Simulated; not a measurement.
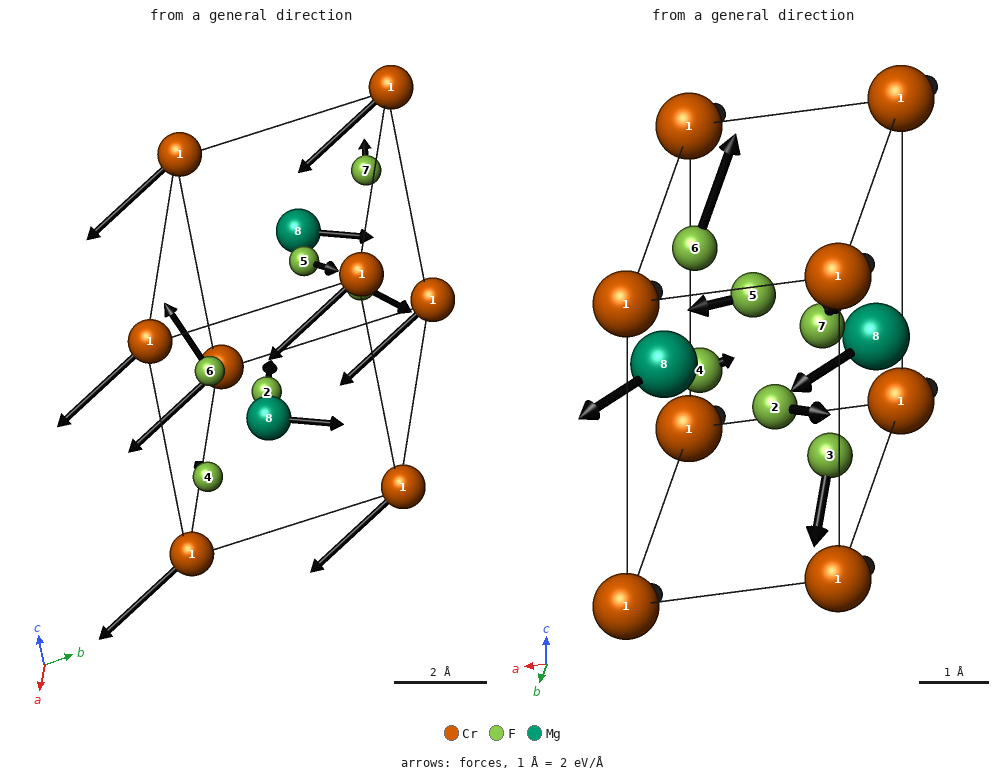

The image is a spheres-only drawing of a crystal, viewed from two general directions. The frame is the cell (the run's own, in a reduced setting); atoms at its boundary are shown with their periodic copies. The arrows are the computed forces on the atoms.

System: MgCrF₆. Setup: DFT, PAW plane waves, PBE+U; a basis cut at 420 eV, k-points about 0.36 Å⁻¹ apart, cold smearing of 0.11 eV, U = 5.95 eV and J = 0.97 eV on Cr d, collinear spins.

Question: Are the forces small enough to call this converged?

Answer: No. The atoms still feel forces of up to about 4.6 eV/Å, far above a usual threshold of 0.01 to 0.03 eV/Å.

Question: Which atom has the biggest force on it?

Answer: Cr1, about 4.6 eV/Å.

The structure is a known structure type with the cell strained and the atoms shaken on purpose; no relaxation was done. It went into a calculation with the program.

Timing: the run behind this (8 atoms in its input) took 1.8 min of wall time on one thread (processor not recorded). The program was a development build.
